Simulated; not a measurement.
Ta (Fd-3m, No. 227): the input geometry of an electronic-structure calculation (not necessarily at equilibrium); the starting structure was generated, so it need not be a known form of this composition.

```
Ta
1.0
     6.14504    0.00000    0.00000
     0.00000    6.14504    0.00000
     0.00000    0.00000    6.14504
Ta
8
Direct
  0.75000 0.75000 0.75000
  0.00000 0.50000 0.00000
  0.75000 0.25000 0.25000
  0.00000 0.00000 0.50000
  0.25000 0.75000 0.25000
  0.50000 0.50000 0.50000
  0.25000 0.25000 0.75000
  0.50000 0.00000 0.00000
```

> What will a HAADF-like image along [001] show? Simulated incoherent Z contrast: every atom adds Z^1.7 spread by a probe of 1.30 Å full width; channelling and multiple scattering are left out. The probe carries 25 % of its weight in a tail 2.5 times as wide. Shot noise, a slight drift and the speckle of an amorphous layer were added.

The columns repeat on a square net with a repeat of 2.17 Å (plane group p4mm). All columns are alike (Ta). The shortest distance between visible columns is 2.17 Å in projection. Along the beam the structure repeats every 6.15 Å (by the cell; the image doesn't show it).

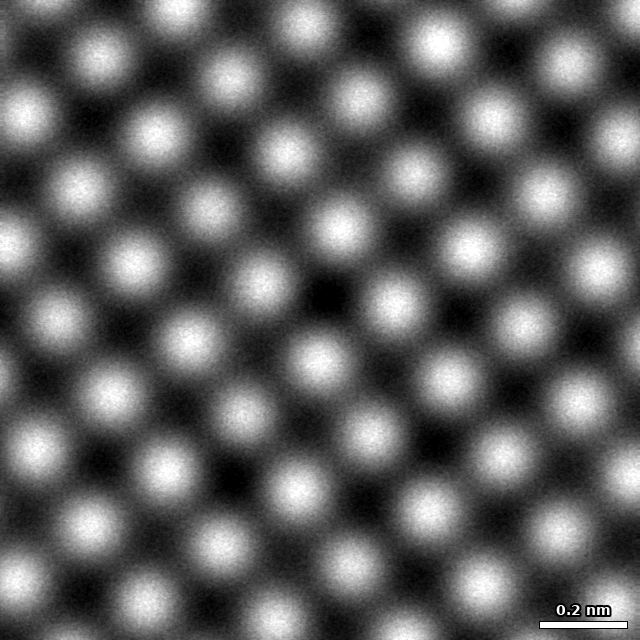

The simulated image.

Run time: the run behind this (2 atoms in its input) needed 2.4 s of wall time on 2 threads of Arm Neoverse V2. The host was shared, and the program was a development build.
